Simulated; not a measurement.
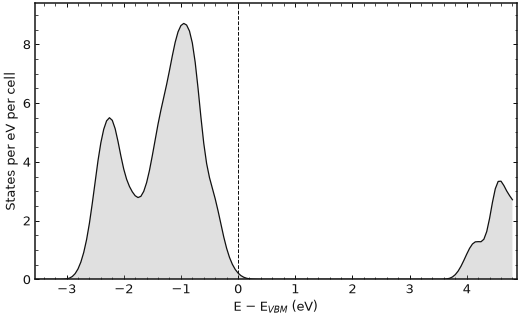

Density of states. Energies are counted from the top of the valence band. The curve is built from the levels of the k mesh with Gaussians 0.3 eV wide, which also blur the band edges.

Calculation on CaI$_{2}$, space group P-3m1, 3 atoms in the cell, 1T (CdI2) bulk type.

Computed with an electronic-structure code: DFT, r2SCAN, plane waves, PAW, no spin polarisation, 6×6×4 k mesh.

Metal or insulator, going by the density of states?

Answer. There is a gap; over the k points computed it is 3.94 eV (indirect; the smallest direct gap is 4.71 eV).

Where is the tallest peak of the filled states in the window?

Answer. Within the window shown, the tallest peak of the filled states lies 0.9 eV under the valence-band top, at about 8.7 states per eV and cell.

How wide is the upper valence band?

Answer. The upper group of valence states starts about 2.7 eV under the valence-band top, with a gap beneath it; it holds about 12 electrons a cell.

Spin-orbit coupling is left out, which matters for I.

Cost: the r2SCAN single point behind this (3 atoms in its input) took 13 s of wall time on 2 threads of Arm Neoverse N1. Command: `dft run input.yaml --threads 2 --pin off --max-ram 2211MiB --backend cpu --events-out ev --progress --plain --runs-dir out`. The host was shared, so the time is rough. The program was a development build.
